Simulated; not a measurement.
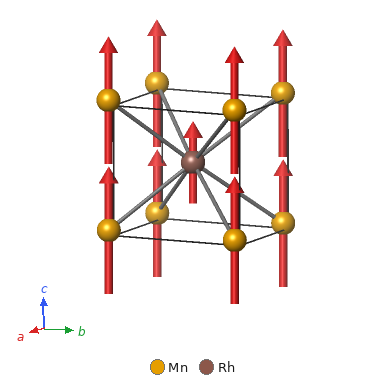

The structure above is drawn in ball-and-stick style and viewed slightly off an axis. The simulation cell is drawn as a box. Arrows are the site magnetic moments above 0.25 μB; longer means larger, and red and blue are up and down (without spin-orbit coupling the axis itself is arbitrary).

This is the lowest state found for MnRh. Setup: DFT, PAW plane waves, r2SCAN; plane waves up to 500 eV, the zone sampled with 6×6×6 points, Fermi-Dirac smearing of 0.1 eV, collinear spins.

**Name the magnetic order and give the moments.**

Ferromagnetic (within this cell). Site moments: 1 Mn +3.8 μB and 1 Rh +0.5 μB. The net spin moment of the whole cell is 4.3 μB.

Note that this is a known structure type with the cell strained and the atoms shaken on purpose, and that it hasn't been relaxed. It was run through an electronic-structure code as a DFT input.

At this level of theory the cell isn't at rest (stretched, at -4 GPa and force components up to 0.7 eV/Å), so its distances can differ from those at equilibrium, the more so the softer the solid, and its magnetic state may change on relaxation.

The run behind this (2 atoms in its input) took 31 s (wall time) on one thread (processor not recorded). The program was a development build.
